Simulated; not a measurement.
## Electronic structure of PtS in real space

Input

```
crystal:
  lattice:
    - [3.52876128, 0.0, 0.0]
    - [-1.76438064, 3.05599692, 0.0]
    - [0.0, 0.0, 3.44389618]
  atoms:
    - { symbol: Pt, position: [0.0, 0.0, 0.0] }
    - { symbol: S, position: [0.6666666667, 0.3333333333, 0.5] }
hamiltonian:
  xc: pbe0
  pseudopotentials: { kind: paw_fr }
magnetization:
  noncollinear: true
  spin_orbit: true
kpoints:
  mp_grid: { grid: [4, 4, 4] }
scf:
  occupations: { method: fermi_dirac, width: 0.05 }
output:
  forces: true
  stress: true
  eigenvalues: true
  write_density: true
  write_potential: true
  elf: true
  volumetric_format: npy
```

Below, planes, directions and counts refer to the conventional cell (a = 3.53 Å, b = 3.53 Å, c = 3.44 Å, α = 90.00°, β = 90.00°, γ = 120.00°).

Space group P-6m2; a generated structure, not necessarily the stable one; built by placing these elements on a known structure type; computed pressure about −15 GPa in this cell.

Level of theory: Kohn-Sham DFT of a periodic cell, PBE0, spin-orbit coupling, built-in PAW.

Core electrons are frozen (PAW), and the valence fields are smoothed inside the atomic spheres.

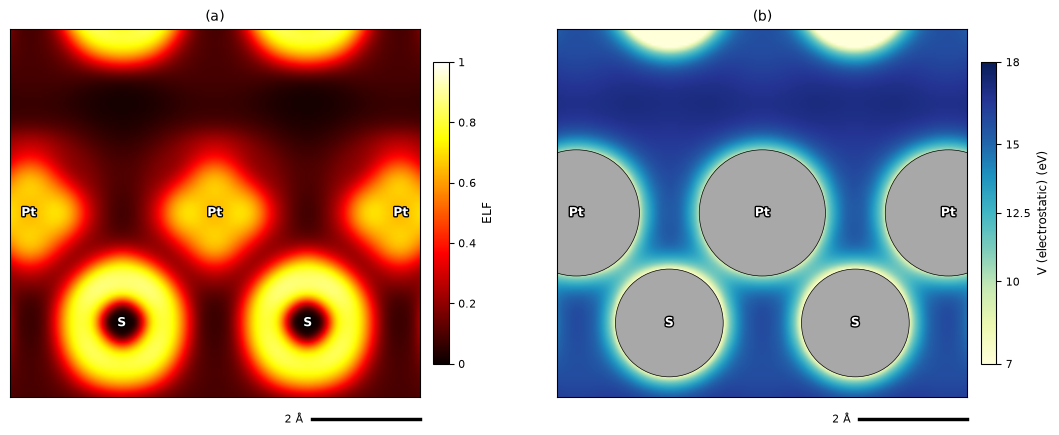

Figure 1. (a) ELF; (b) electrostatic potential (local pseudopotential plus Hartree) felt by an electron on the (110) plane of the conventional cell. Grey discs cover the atomic cores in the potential map.

> What do the fields say about this system?

Atoms in the plane: Pt and S. Pt–S (2.67 Å): the ELF peaks at about 0.85 in the valence shell of S, 0.8 Å from its nucleus, and drops to about 0.25 between the two atoms. The features right at Pt lie inside the PAW spheres, where the map follows smoothed inner orbitals and isn't to be read closely. Outside the cores the potential energy rises away from the atoms and is highest about 2.1 Å from the nearest atoms; its zero is arbitrary.

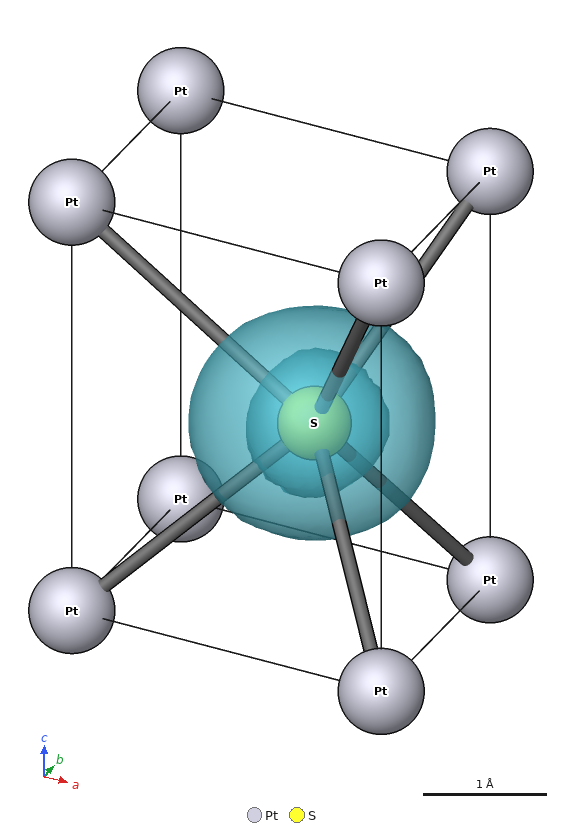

Figure 2. Isosurface of the electron localisation function at 0.75 (cyan), seen slightly off an axis. Core shells and regions of very low density are left out. Sticks mark near contacts.

> Where are the electrons localised?

The ELF exceeds this value in one region wrapped around S (its valence shell), counted in one cell of 2 atoms. Regions shared between cells count once.

> Does the calculation give a band gap?

It has no gap at the Fermi level in this calculation; for some compounds with open d or f shells that is a failure of the functional, or of the magnetic order tried, and not a property.

Run time: the PBE0 single point with spin-orbit coupling behind this (2 atoms in its input) took 32 s (wall time) on one NVIDIA H100 GPU, with 2 threads of AMD EPYC 7R13 (Zen 3). The host was shared with other jobs. The program was a development build.
